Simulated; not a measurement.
System: ScAlN2.

```xyz
12
Lattice="3.0369 0.0000 0.0000 -1.5185 2.6301 0.0000 0.0000 0.0000 14.7462" Properties=species:S:1:pos:R:3 pbc="T T T"
Sc    0.0000    0.0000    0.0000
Sc    1.5185    0.8767    4.9153
Sc    0.0000    1.7534    9.8308
Al    0.0000    1.7534    2.4577
Al    0.0000    0.0000    7.3731
Al    1.5185    0.8767   12.2884
N     0.0000    0.0000    3.5879
N     1.5185    0.8767    8.5032
N     0.0000    1.7534   13.4187
N     1.5185    0.8767    1.3274
N     0.0000    1.7534    6.2429
N     0.0000    0.0000   11.1583
```

Space group R-3m; started from the ordered alloy on rocksalt lattice prototype, which need not be the ambient phase.

Theory: DFT, HSE06, plane waves, PAW.

What will maps of the valence pseudo-density and electron localisation function show?

Al–N (2.09 Å): ρ at the midpoint is about 0.48 e/Å³; the ELF peaks at about 0.85 in the valence shell of N, 0.8 Å from its nucleus, and is about 0.80 at the midpoint.
Sc–N (2.20 Å): the density is about 0.45 e/Å³ at the midpoint; the ELF peaks at about 0.80 in the valence shell of N, 0.7 Å from its nucleus, and is about 0.20 at the midpoint; no shared electron pair shows on this line.

Metal or insulator at this level of theory?

It is gapped, with a Kohn–Sham gap of 1.9 eV on the k-point mesh (the band edges may lie off the mesh, which would make the gap smaller).

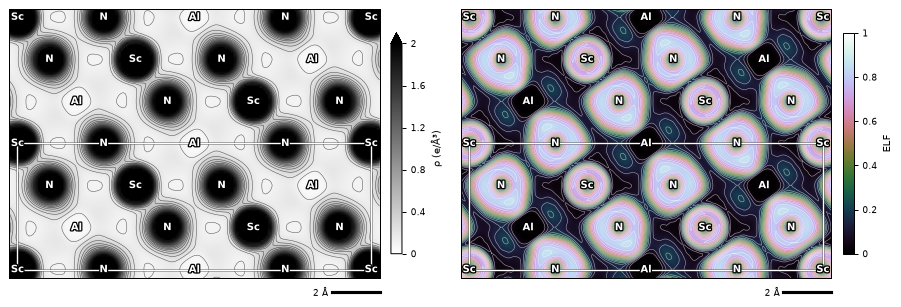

Computed valence pseudo-density and electron localisation function on the (110) plane of the conventional cell, in this order. 

Core electrons are frozen (PAW), and the valence fields are smoothed inside the atomic spheres.

The HSE06 single point behind this (4 atoms in its input) needed 7 s of wall time on 4 threads (processor not recorded). Launch command: `dft run input.yaml --threads 4 --pin off --max-ram 3686MiB --backend cpu --events-out ev --progress --plain --runs-dir out`. The program was a development build.
